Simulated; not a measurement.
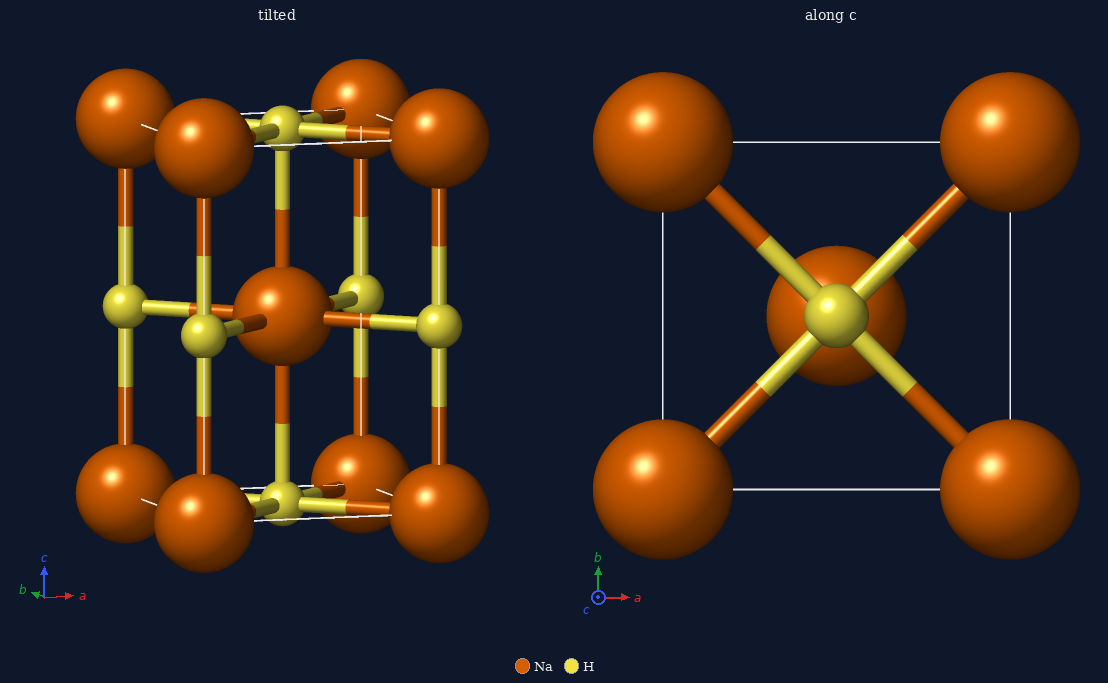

Ball-and-stick drawing of the structure, looking slightly off an axis and along the c axis. The edges of the conventional unit cell are marked.

NaH, space group I4/mmm (No. 139), a = 3.225 Å, b = 3.225 Å, c = 4.913 Å, α = 90.00°, β = 90.00°, γ = 90.00°. Provenance: a structure type filled with these elements by a generator (whether the compound takes this form wasn't checked). The cell was then strained or its atoms displaced on purpose. A calculation with the program used it as input.

This one geometry was computed with an electronic-structure code (DFT, plane waves, PAW) at three levels of theory: HSE06, PBE and r2SCAN. It was relaxed with r2SCAN and then strained.

### How does the band gap change with the level of theory?

PBE: a gap of 3.90 eV, indirect; r2SCAN: a gap of 4.50 eV, indirect; HSE06: a gap of 4.99 eV, indirect.

### Collect the results in a table.

| level | cutoff (eV) | k-mesh of the run's cell | gap (eV) | pressure (GPa) |
| --- | --- | --- | --- | --- |
| HSE06 | 420 | 6×6×6 | 4.99 | 2.6 |
| PBE | 420 | 10×10×10 | 3.90 | 3.0 |
| r2SCAN | 500 | 10×10×10 | 4.50 | 2.4 |

Gaps are taken on the k-mesh, the band path or extra points of each run.

Wall-clock times with 2 atoms in the input: PBE single point, 0.49 s; r2SCAN single point, 1.1 s; HSE06 single point, 6.2 s. They ran on 4 threads (processor not recorded). This isn't a like-for-like benchmark. The program was a development build.
